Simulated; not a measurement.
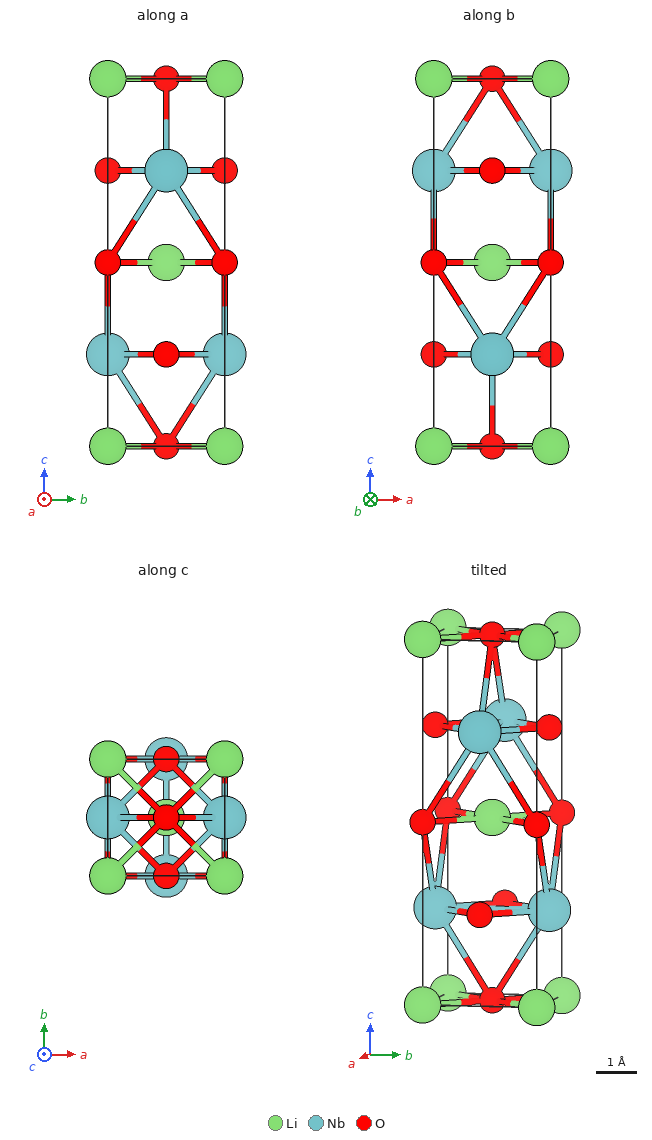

An orthographic ball-and-stick view of the structure, along the a axis, along the b axis, along the c axis and slightly off an axis. Atoms at the boundary of the conventional unit cell (the box) are drawn once for each face, edge or corner they touch.

Lattice parameters: a = 2.9396 Å, b = 2.9396 Å, c = 9.2479 Å, α = 90.000°, β = 90.000°, γ = 90.000°.

From the views, write a CIF with its space group and independent sites.

Answer.
```cif
data_structure
_symmetry_space_group_name_H-M 'I -4 m 2'
_symmetry_Int_Tables_number 119
_cell_length_a 2.9396
_cell_length_b 2.9396
_cell_length_c 9.2479
_cell_angle_alpha 90.000
_cell_angle_beta 90.000
_cell_angle_gamma 90.000
_cell_volume 79.91
loop_
_atom_site_label
_atom_site_type_symbol
_atom_site_symmetry_multiplicity
_atom_site_Wyckoff_symbol
_atom_site_fract_x
_atom_site_fract_y
_atom_site_fract_z
_atom_site_occupancy
Li1 Li 2 a 0.0000 0.0000 0.0000 1
Nb1 Nb 2 d 0.5000 0.0000 0.2500 1
O1 O 2 c 0.0000 0.5000 0.2500 1
O2 O 2 b 0.5000 0.5000 0.0000 1
```

The structure comes from a random cell made by a generator, so it need not be a real form of the compound. Atoms and cell were optimised with the program, DFT PBE, scalar-relativistic, plane waves, PAW.

Cost: the PBE cell relaxation behind this (4 atoms in its input) took 5.1 min of wall time on one thread of Arm Neoverse V2, with a peak memory of 0.91 GiB. Command: `dft run input.yaml --threads 1 --pin off --max-ram 2560MiB --backend cpu --events-out ev --progress --plain --runs-dir out`. The host was shared, so the time is rough. The program was a development build.
